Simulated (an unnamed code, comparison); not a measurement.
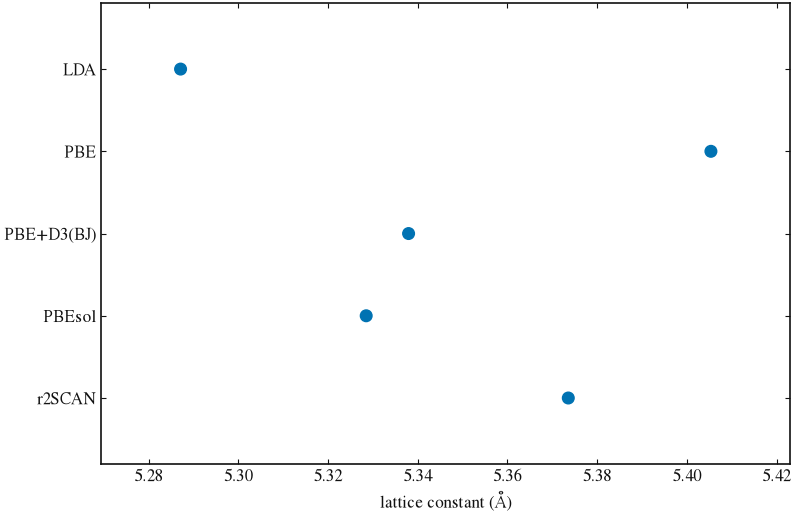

The plot gives the lattice constant c (P6_3/mcm, standard setting) of Zr₅Pt₃ (hexagonal Mn5Si3-type), space group P6_3/mcm (No. 193) by several levels of theory; the measured value is left out.

How it was computed, with the unnamed code: density functional and related methods for the ideal system with static nuclei, beside a published experiment.

- measurement temperature: 300 K

The measurement: powder XRD; arc melted, annealed at 800 C.

Settings: LDA: 420 eV, k mesh 6×6×8, own relaxed cell; PBE: 420 eV, k mesh 6×6×8, own relaxed cell; PBE+D3(BJ): 420 eV, k mesh 6×6×8, own relaxed cell; PBEsol: 420 eV, k mesh 6×6×8, own relaxed cell; r2SCAN: 500 eV, k mesh 6×6×8, own relaxed cell.

Question: Where does the measured value lie?

Answer: The measured value is 5.384 ± 0.002 Å. Nearest: r2SCAN. From nearest to farthest: r2SCAN 5.374 (−0.2 %); PBE 5.405 (+0.4 %); PBE+D3(BJ) 5.338 (−0.9 %); PBEsol 5.329 (−1.0 %); LDA 5.287 (−1.8 %) (values in Å). The measurement lies within the span of the levels: LDA falls short and PBE overshoots, the usual pattern of over- and underbinding.

Note: about the measurement and the calculation: same lattice constant of the same hexagonal phase; measured at 300 K, computed with static nuclei.

Notes kept with the whole set of runs made for this paper; some concern runs or levels that aren't shown here:
- Cells, moduli and phonons were computed without spin-orbit coupling.

Wall times with 16 atoms in the input, where recorded: PBE single point, 23 s; LDA cell relaxation, 5.6 min; PBE+D3(BJ) cell relaxation, 8 min; PBE cell relaxation, 8.2 min; PBEsol cell relaxation, 8.5 min; r2SCAN cell relaxation, 11 min. They ran on 4 threads of AMD EPYC (Zen 3). This isn't a like-for-like benchmark. The hosts were shared, so the times are rough. The unnamed code was a development build.
